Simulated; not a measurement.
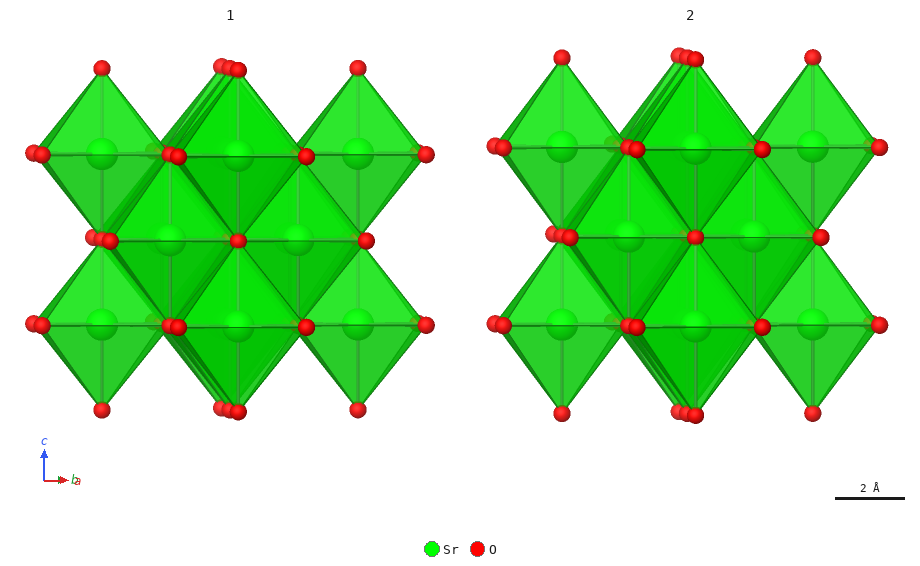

Two geometries of solid SrO (a generated structure, set up in Fm-3m): one is the relaxed structure, the other was perturbed away from it. Style: polyhedral. Shown: the conventional cell (4 times the calculation's cell), from a free direction. Lengths and directions refer to the drawn axes.

All numbers below come from DFT, PBE, PAW with the program's default frozen-core files, scalar-relativistic. Settings: plane-wave cutoff 420 eV; k-point mesh 13 × 13 × 13; occupations fermi dirac; smearing width 0.03 eV; no spin polarisation.

> Which one is perturbed?

Structure 1 is the perturbed one. The cell is strained by −4.0 % along c and +2.1 % across it (volume 0.0 %), the atoms keeping their fractional coordinates. No relaxation follows. Some distances before and after: O–Sr 2.597 → 2.494 to 2.651 Å. The space group (tolerance 0.01 Å) goes from Fm-3m (No. 225) to I4/mmm (No. 139). It costs 16.8 meV per atom. The pressure goes from 0.0 to 0.7 GPa. The principal stresses (compression positive) are 6.0 GPa along c and −1.9 GPa across it. All forces vanish by symmetry.

Timing: of two timed runs behind this (inputs of 2 atoms), the shorter took 4.5 s of wall time and the longer 11 s, on one thread (processor not recorded). The program was a development build.
